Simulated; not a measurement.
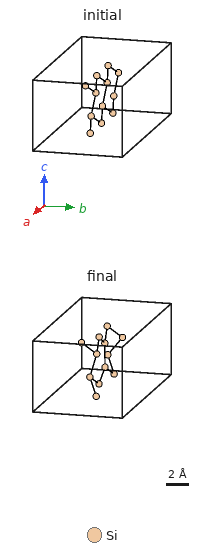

The structure of a wire of composition Si before (top) and after (bottom) a relaxation, at one scale.

Style: ball-and-stick. Shown: the cell of the calculation, with the vacuum cut short, slightly off an axis.

Case: armchair ribbon, 6 formula units a period.

Theory: DFT PBE, scalar-relativistic, plane waves, PAW.

Input
```yaml
crystal:
  lattice:
    - [18.7, 0.0, 0.0]
    - [0.0, 9.8, 0.0]
    - [0.0, 0.0, 6.7009777152]
  atoms:
    - { symbol: Si, position: [0.6551662281, 0.4769415544, 0.3333333333] }
    - { symbol: Si, position: [0.7586103802, 0.4769415544, 0.8333333333] }
    - { symbol: Si, position: [0.448277924, 0.4769415544, 0.3333333333] }
    - { symbol: Si, position: [0.551722076, 0.4769415544, 0.8333333333] }
    - { symbol: Si, position: [0.2413896198, 0.4769415544, 0.3333333333] }
    - { symbol: Si, position: [0.3448337719, 0.4769415544, 0.8333333333] }
    - { symbol: Si, position: [0.7586103802, 0.5230584456, 0.1666666667] }
    - { symbol: Si, position: [0.551722076, 0.5230584456, 0.1666666667] }
    - { symbol: Si, position: [0.6551662281, 0.5230584456, 0.6666666667] }
    - { symbol: Si, position: [0.3448337719, 0.5230584456, 0.1666666667] }
    - { symbol: Si, position: [0.448277924, 0.5230584456, 0.6666666667] }
    - { symbol: Si, position: [0.2413896198, 0.5230584456, 0.6666666667] }
basis:
  ecutwfc: 420
kpoints:
  mp_grid: { grid: [1, 1, 8] }
hamiltonian:
  xc: pbe
scf:
  occupations: { method: gaussian, width: 0.05 }
output:
  forces: true
  stress: true
  eigenvalues: true
  populations: true
  write_density: true
  write_potential: true
  elf: true
  volumetric_format: npy
relax:
  adjacent_minimum: "off"
  f_tol: 0.02
  max_steps: 45
  cell: { fix: [a, b, alpha, beta, gamma], stress_tol: 0.03 }
```

Launched with:
```bash
dft run input.yaml --threads 4 --pin off --max-ram 11264MiB --backend cpu --events-out ev --progress --plain --runs-dir out
```

Describe what moved and what it gained.

Over 8 accepted moves (11 points after the start) the energy falls by 1.073 eV per cell of the calculation. Largest force component: 0.46 eV/Å at the start, 0.0018 eV/Å at the end. The line search rejected the trial steps at points 5, 9 of the run, counted from 0. The SCF was repeated once at an unchanged geometry on a basis and grid sized afresh for the cell, which shifted the energy by 0.1 meV per cell of the calculation at most. The largest moves relative to the centre of the atoms, 0.64 Å, are those of Si2, Si5, Si7 and Si12. Along the periodic axis the drawn cell goes c 6.701 → 6.722 Å (+0.3 %). Among the contacts that change: Si2–Si7 2.279 → 2.229 Å, Si1–Si9 2.279 → 2.323 Å, Si1–Si7 2.279 → 2.297 Å. Among the angles between lasting bonds that change: Si7–Si2–Si9 116.2° → 100.8°, Si2–Si9–Si4 116.2° → 102.7°, Si9–Si4–Si11 116.2° → 121.9°.

Time and hardware: the PBE cell relaxation behind this (12 atoms in its input) took 3.4 min of wall time on 4 threads of Intel Xeon at 2.5 GHz (Skylake/Cascade Lake), with a peak memory of 1.9 GiB. The host was shared, so the time is rough. The program was a development build.
